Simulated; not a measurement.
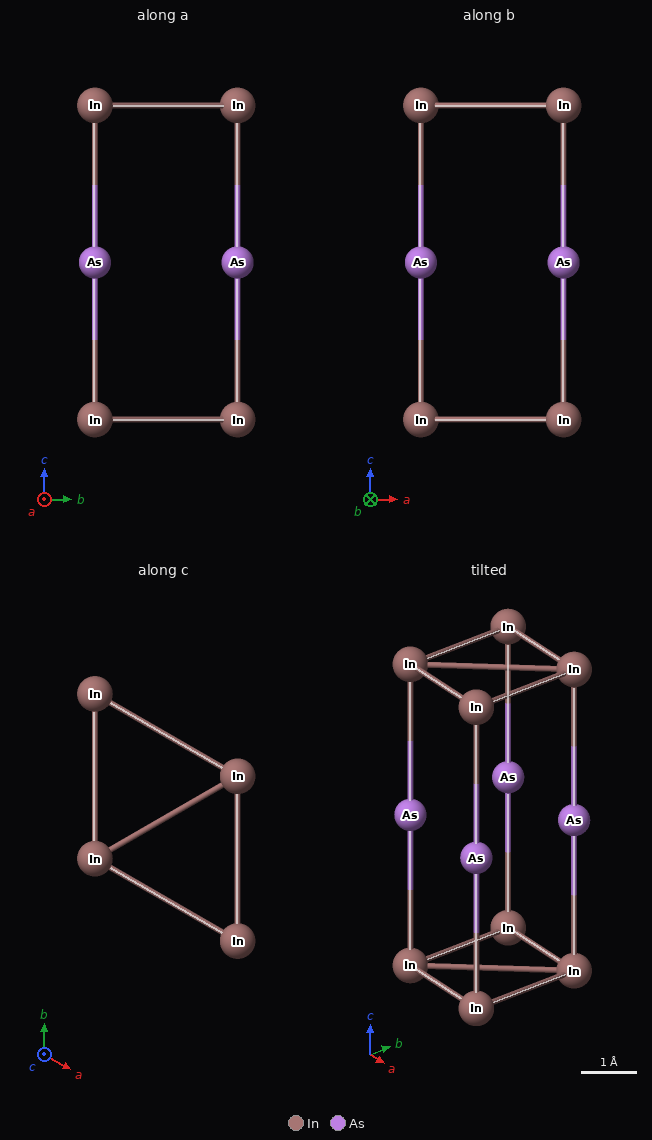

We look at a ball-and-stick model of the crystal along the a axis, along the b axis, along the c axis and slightly off an axis. Lines trace the edges of the conventional unit cell.

Lattice parameters: a = 3.040 Å, b = 3.040 Å, c = 5.796 Å, α = 90.00°, β = 90.00°, γ = 120.00°. Put a along x and b in the xy plane.

> Record the structure as a POSCAR file.

```
In As
1.0
     3.040    0.000    0.000
    -1.520    2.633    0.000
     0.000    0.000    5.796
In As
1 1
Direct
  0.0000 0.0000 0.0000
  0.0000 0.0000 0.5000
```

The model was built from a random cell made by a generator, so it need not be a real form of the compound. Cell shown after relaxation with DFT PBE, scalar-relativistic, plane waves, PAW.

Cost: the PBE cell relaxation behind this (2 atoms in its input) took 94 s of wall time on one thread of Arm Neoverse V1, with a peak memory of 0.56 GiB. The host was shared, and the program was a development build.
